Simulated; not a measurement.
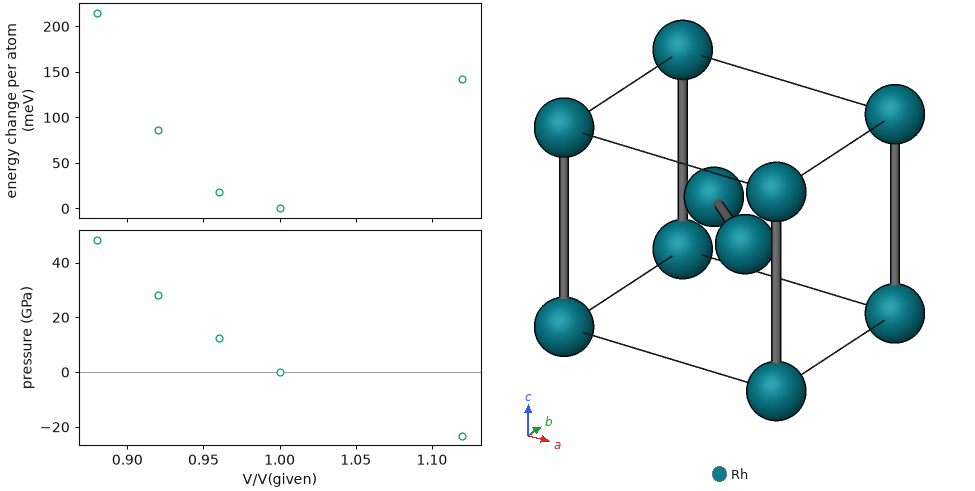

Plotted: energy change per atom and pressure against V/V(given) for Rh, space group P6/mmm (No. 191). The conventional cell is drawn beside the plot.

Cell as given: a = 4.281 Å, b = 4.281 Å, c = 2.626 Å, α = 90.00°, β = 90.00°, γ = 120.00°; 3 atoms.

How it was computed, with an electronic-structure code: plane-wave DFT, scalar-relativistic PAW made under PBE with cores redone for the functional, no dispersion; the given relaxed cell is scaled uniformly, energy at zero smearing counts from the unscaled cell, pressure at the given Fermi-Dirac smearing is positive in compression. Level: PBEsol, no spin polarisation.

wave cutoff 420 eV; smearing width 0.1 eV; k mesh 10×10×13.

V(given) is 13.89 Å³/atom.

The points at V/V(given) 1.04 and 1.08 are left out of the plot. What values does the calculation give there?

```tsv
V/V(given)	energy change per atom (meV)	pressure (GPa)
1.04	20	-9.77
1.08	69	-17.33
```

Time and hardware: 7 timed runs behind this (PBEsol equation of state; inputs of 3 atoms) took 1.4 to 2.4 s of wall time each (median 2 s), on 2 threads (processor not recorded). The program was a development build.
